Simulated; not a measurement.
**Geometry relaxation of ZrO2**

ZrO2 (3 atoms in the cell), computed with DFT PBE, scalar-relativistic, plane waves, PAW, no spin polarisation.

The structure was made by a generator, so it may or may not be a known phase. Figures and captions count atoms from 1; the log counts them from 0 in places.

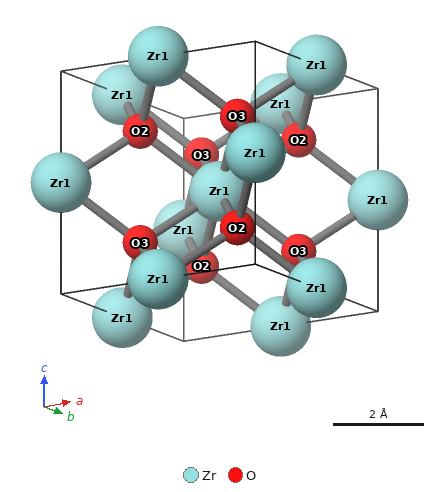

**Figure 1.** The starting structure (ball-and-stick view of the cell 4 times as large as that of the calculation, set on its symmetry axes, seen at an oblique angle; atoms are numbered from 1 in the order of the input). Near neighbours in the crystal (not all of them lie inside the picture): Zr has 8 O at 2.22 Å; O has 4 Zr at 2.22 Å.

The input:
```yaml
crystal:
  lattice:
    - [0.0, 2.5579471206, 2.5579471206]
    - [2.5579471206, 0.0, 2.5579471206]
    - [2.5579471206, 2.5579471206, 0.0]
  atoms:
    - { symbol: Zr, position: [0.5, 0.5, 0.5] }
    - { symbol: O, position: [0.75, 0.75, 0.75] }
    - { symbol: O, position: [0.25, 0.25, 0.25] }
basis:
  ecutwfc: 420
kpoints:
  mp_grid: { grid: [8, 8, 8] }
hamiltonian:
  xc: pbe
scf:
  occupations: { method: fixed }
output:
  forces: true
  stress: true
  eigenvalues: true
relax:
  adjacent_minimum: "off"
  f_tol: 0.001
  max_steps: 60
  cell: { stress_tol: 0.01 }
```

Machine: 1 thread of Arm Neoverse V2, 24 GiB of memory available, shared host.

Launch command:
```bash
dft run input.yaml --threads 1 --pin off --max-ram 2560MiB --backend cpu --events-out ev --progress --plain --runs-dir out
```

Output:
```
Engine: dft, aarch64-unknown-linux-gnu
Pseudopotentials: kind: paw
Pseudopotential: Zr, paw, valence charge 12, recommended cutoff 420 eV (normal), Zr.paw
Pseudopotential: O, paw, valence charge 6, recommended cutoff 420 eV (normal), O.paw
Functional definition: PBE
  parameter kappa = 0.804
  parameter beta = 0.06672455060314922
  exchange = pbe_x(kappa = kappa, mu = beta*pi^2/3)
  correlation = pbe_c(beta = beta)
Crystal: 3 atoms, lattice volume = 33.474 Å³
Basis set: ecut = 420 eV, 645 PW (Γ), exchange–correlation on 50×50×50 points (8 copies of the dense FFT grid, shifted against one another)
Bands: 16, of which v1, the nominal top of the filled ones, is band 12 counted from 1 (11 counted from 0)
Symmetry: 48 space group operations
Space group: Fm-3m (ITA 225), of the structure as read, at distance tolerance 3.2e-5 Å
k-points: 29 of 512
Non-local potential: Zr, projectors of the file, l = 0: 3, l = 1: 2, l = 2: 2, l = 3: 2
Non-local potential: O, projectors of the file, l = 0: 2, l = 1: 2, l = 2: 1
PAW form: soft (Blöchl's): semilocal exchange-correlation on the pseudo side does not see the compensation charge
PAW one-centre angular grid: Zr, 590 points (default); XC on 64 Gauss nodes
PAW one-centre angular grid: O, 110 points (default); XC on 64 Gauss nodes
Initial density: superposition of atomic densities (neutral atoms: chi_scale 0, normalization atom), corrected by the library's trained network
Initial wavefunctions: pseudopotential atomic-orbital guess
Functional: x = pbe(κ = 0.804, μ = 0.2195149727645171), c = pbe(β = 0.06672455060314922)
SCF iter   1: F=—  HF=-5323.821187 eV  |F-HF|=—  |Δ(HF+E_count)|=         —  Δρ=2.17e-3  dr2=1.09e-3  ethr=1.77e-3  ⟨swp⟩=4.0  Hψ=2034  notcnv=0  defer=58
preconditioner: auto → none  [insulator: Δε(μ)=3.350 eV  Ē_g=17.156 eV  n_scr=14 (ndim 8)  ℏωp=30.1 eV  f_vac=0.026  ε∞_Penn≈4.1]
SCF iter   2: F=—  HF=-5323.820555 eV  |F-HF|=—  |Δ(HF+E_count)|=   6.32e-4  Δρ=1.48e-3  dr2=5.88e-4  ethr=4.53e-6  ⟨swp⟩=2.0  Hψ=1098  notcnv=0  defer=58
SCF iter   3: F=—  HF=-5323.820436 eV  |F-HF|=—  |Δ(HF+E_count)|=   1.19e-4  Δρ=5.64e-4  dr2=1.93e-5  ethr=2.45e-6  ⟨swp⟩=2.0  Hψ=697  notcnv=0  defer=58
SCF iter   4: F=—  HF=-5323.820353 eV  |F-HF|=—  |Δ(HF+E_count)|=   8.32e-5  Δρ=1.54e-4  dr2=1.63e-6  ethr=8.04e-8  ⟨swp⟩=2.0  Hψ=786  notcnv=0  defer=21
iter 5 did not close the SCF: its close was put off for the readings that it lacked (scf_convergence_deferred on its scf_iter line)
SCF iter   5: F=-5323.820359 eV  HF=-5323.820359 eV  |F-HF|=4.72e-8  |Δ(HF+E_count)|=   6.37e-6  Δρ=1.32e-5  dr2=1.24e-8  ethr=6.80e-9  ⟨swp⟩=2.0  Hψ=807  notcnv=0  defer=32
SCF iter   6: F=-5323.820359 eV  HF=-5323.820359 eV  |F-HF|=3.41e-10  |Δ(HF+E_count)|=   5.36e-8  Δρ=1.19e-6  dr2=1.40e-10  ethr=5.16e-11  ⟨swp⟩=4.6  Hψ=2243  notcnv=0
SCF 1 converged in 6 iterations: F = -5323.820359 eV  dr2 = 1.40e-10
  greatest PAW one-centre occupation: 0.995 electrons in one spin orbital (limit 2), on the Zr atom at site 0 (counted from 0), in its partial waves of l = 0
relax step   1: F+E_penalty+E_count = -5323.82035908 eV  Δ(F+E_penalty+E_count) = +0.000e0 eV  max|allowed force component| = 2.698e-18 eV/Å  Δτ_max = 0.0000 Å  P = -0.006 GPa  Ω = 33.474 Å³  (6 SCF iters, dr2 threshold 1.00e-7 eV, accepted)
Initial density: handed on by an earlier stage of this run
Initial wavefunctions: pseudopotential atomic-orbital guess (no wavefunctions were taken with the density)
iter 1 solved again at ethr=1.94e-8 eV; its pass at ethr=3.10e-3 eV (dr2=4.66e-6 eV) is discarded
SCF iter   1: F=—  HF=-5323.820483 eV  |F-HF|=—  |Δ(HF+E_count)|=         —  Δρ=6.10e-6  dr2=9.11e-9  ethr=1.94e-8  ⟨swp⟩=3.1  Hψ=3331  notcnv=0  defer=58
preconditioner: auto → none  [insulator: Δε(μ)=3.317 eV  Ē_g=17.142 eV  n_scr=14 (ndim 8)  ℏωp=30.1 eV  f_vac=0.026  ε∞_Penn≈4.1]
SCF iter   2: F=—  HF=-5323.820359 eV  |F-HF|=—  |Δ(HF+E_count)|=   1.24e-4  Δρ=8.84e-6  dr2=2.44e-8  ethr=3.80e-11  ⟨swp⟩=3.4  Hψ=1089  notcnv=0  defer=57
SCF iter   3: F=—  HF=-5323.820359 eV  |F-HF|=—  |Δ(HF+E_count)|=   5.05e-9  Δρ=3.18e-6  dr2=2.67e-9  ethr=3.80e-11  ⟨swp⟩=2.0  Hψ=643  notcnv=0  defer=57
SCF iter   4: F=—  HF=-5323.820359 eV  |F-HF|=—  |Δ(HF+E_count)|=  5.55e-11  Δρ=1.71e-6  dr2=6.12e-10  ethr=1.11e-11  ⟨swp⟩=2.0  Hψ=511  notcnv=0  defer=57
SCF iter   5: F=—  HF=-5323.820359 eV  |F-HF|=—  |Δ(HF+E_count)|=  2.05e-10  Δρ=4.81e-7  dr2=5.52e-11  ethr=2.55e-12  ⟨swp⟩=2.4  Hψ=669  notcnv=0  defer=57
SCF iter   6: F=—  HF=-5323.820359 eV  |F-HF|=—  |Δ(HF+E_count)|=  9.09e-12  Δρ=8.27e-8  dr2=1.42e-12  ethr=1.00e-12  ⟨swp⟩=1.0  Hψ=464  notcnv=0  defer=57
SCF iter   7: F=-5323.820359 eV  HF=-5323.820359 eV  |F-HF|=1.82e-12  |Δ(HF+E_count)|=    0.00e0  Δρ=6.75e-8  dr2=1.11e-12  ethr=1.00e-12  ⟨swp⟩=7.7  Hψ=2271  notcnv=0
SCF 2 converged in 7 iterations: F = -5323.820359 eV  dr2 = 1.11e-12
relax step   2: F+E_penalty+E_count = -5323.82035908 eV  Δ(F+E_penalty+E_count) = -7.276e-11 eV  max|allowed force component| = 1.927e-18 eV/Å  Δτ_max = 0.0000 Å  P = -0.006 GPa  Ω = 33.474 Å³  stress off target by 5.61e-3 GPa  SCF on the basis re-selected at this cell (its energy is not comparable with the rows above)  (7 SCF iters)
```

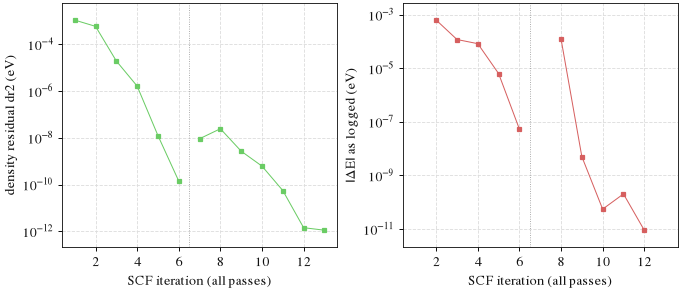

**Figure 2.** Convergence of the self-consistent field: density residual dr2 and size of the energy change against the SCF iteration. The dotted lines part the SCF passes of the relaxation: geometry steps, rejected trials and re-solves on a re-selected basis. The passes take 6 and 7 iterations.

```
basis re-selected at this cell: Δ(F+E_penalty+E_count) = -7.276e-11 eV, ΔP = +0.000 GPa vs the last step (what re-selecting the basis moved, of the pressure what is left beyond the Pulay correction that the steps carried, after the strain that the cell walked since its last selection, with what the two solves' SCF thresholds leave and, on support functions, any second-order correction that the steps lacked; it is no measure of the basis error at this ecutwfc). This SCF's stress stands 5.61e-3 GPa from its target on what of the cell is left free (relax.cell.stress_tol is 1.00e-2 GPa) and its largest allowed force component is 1.93e-18 eV/Å (relax.f_tol is 1.00e-3 eV/Å): within both
SCF converged after 7 iterations
Free energy (F): -5323.820359 eV
Harris-Foulkes:  -5323.820359 eV  (|F-HF|=1.82e-12)
Internal energy: -5323.820359 eV  (E = F + TS)
E sigma→0 (E₀):  -5323.820359 eV
Fermi energy:    11.906182 eV
--- Per-component energies (eV) ---
  E_band       = -66.667044
  E_kinetic    = 686.587472
  E_local      = -1151.702388  (includes V_loc(G=0)·N_el)
  E_nonlocal   = 171.102826
  E_hartree    = 379.860126
  E_xc         = -311.768161
  E_vxc        = -382.578440  (∫ρ·V_xc dr)
  E_paw        = -3268.712000  (= ΣΔE_a)
  E_vpaw       = -149.801762  (= ΣTr[D̂ρ^β])
  E_aug_tail   = 0.004986  (compensation charges beyond the density's cutoff)
  E_ewald      = -1829.193220
  E_smearing   = -0.000000  (= −TS)
  E_closure    = -0.000000  (closes the sum)
  Σ components = -5323.820359   (vs F -5323.820359, Δ=0.00e0)
--- Forces (eV/Å), atoms counted from 1 ---
  atom   1  Zr     0.00000000    -0.00000000    -0.00000000
  atom   2  O     -0.00000000     0.00000000    -0.00000000
  atom   3  O     -0.00000000     0.00000000     0.00000000
  max |Σ_I F_I| component: 4.63e-18 eV/Å
--- Stress (GPa, compression-positive) ---
       -0.005608      -0.000000       0.000000
        0.000000      -0.005608      -0.000000
       -0.000000       0.000000      -0.005608
  P = ⅓ Tr σ = -0.0056 GPa (-0.056 kbar)
--- Band table (eV; the first three rows and the last of 29) ---
  k-point 0: bands = ["-36.2478", "-14.0648", "-14.0648", "-14.0648", "-6.2188", "-3.7142", "6.7627", "6.7627", "6.7627", "11.3786", "11.3786", "11.3786", "15.2232", "15.2232", "18.3731", "21.0867"]
  k-point 1: bands = ["-36.2415", "-14.1682", "-14.0745", "-14.0745", "-6.0111", "-3.8647", "6.9101", "6.9101", "7.1692", "11.0124", "11.1061", "11.1061", "15.4988", "15.4988", "18.8425", "20.5874"]
  k-point 2: bands = ["-36.2263", "-14.4023", "-14.0978", "-14.0978", "-5.5592", "-4.1396", "7.2730", "7.2730", "8.1321", "10.2829", "10.6245", "10.6245", "15.8951", "15.8951", "18.6208", "20.4545"]
  k-point 28: bands = ["-36.1903", "-14.5014", "-14.5014", "-14.2317", "-4.5219", "-4.5219", "7.2297", "7.3091", "9.5552", "9.5552", "10.5477", "11.7090", "16.2824", "16.4107", "18.0627", "18.0627"]
--- Relaxed structure (1 steps of the walk, 1 accepted, 1 SCFs on fresh bases) ---
  F+E_penalty+E_count = -5323.82035908 eV   max|allowed force component| = 1.927e-18 eV/Å   (the final SCF, on the basis selected at the relaxed cell)
  cell:  # Å, volume = 33.4738 Å³
    - [0.0, 2.5579471206, 2.5579471206]
    - [2.5579471206, 0.0, 2.5579471206]
    - [2.5579471206, 2.5579471206, 0.0]
  atoms:
    - { symbol: Zr, position: [0.49999999999999994, 0.49999999999999994, 0.49999999999999994] }
    - { symbol: O, position: [0.75, 0.75, 0.75] }
    - { symbol: O, position: [0.24999999999999997, 0.24999999999999997, 0.24999999999999997] }
```

Trajectory as extended XYZ (Å, eV, eV/Å), 2 frames, from step=1 to step=2:
```
3
Lattice="0.0000 2.5579 2.5579 2.5579 0.0000 2.5579 2.5579 2.5579 0.0000" Properties=species:S:1:pos:R:3:forces:R:3 step=1 energy=-5323.82036 pressure_GPa=-0.01
Zr    2.5579    2.5579    2.5579    0.0000   0.0000   0.0000
O     3.8369    3.8369    3.8369    0.0000   0.0000   0.0000
O     1.2790    1.2790    1.2790    0.0000   0.0000   0.0000
3
Lattice="0.0000 2.5579 2.5579 2.5579 0.0000 2.5579 2.5579 2.5579 0.0000" Properties=species:S:1:pos:R:3:forces:R:3 step=2 energy=-5323.82036 pressure_GPa=-0.01
Zr    2.5579    2.5579    2.5579    0.0000   0.0000   0.0000
O     3.8369    3.8369    3.8369    0.0000   0.0000   0.0000
O     1.2790    1.2790    1.2790    0.0000   0.0000   0.0000
```

Key numbers:

| quantity | value |
| --- | --- |
| outcome | converged |
| space group (tolerance 0.01 Å) | Fm-3m (225) |
| electrons treated | 24 |
| free energy | −5323.8204 eV |
| Fermi energy | 11.906 eV |
| gap on the k-point mesh | 3.32 eV |
| pressure | −0.01 GPa |
| final volume | 33.47 Å³ |
| largest force (length of the vector) at the end | under 0.001 eV/Å |
| final cell | a = 3.617 Å, b = 3.617 Å, c = 3.617 Å, α = 60.00°, β = 60.00°, γ = 60.00° |
| wall time | 1.9 s |
| peak memory | 0.29 GiB |
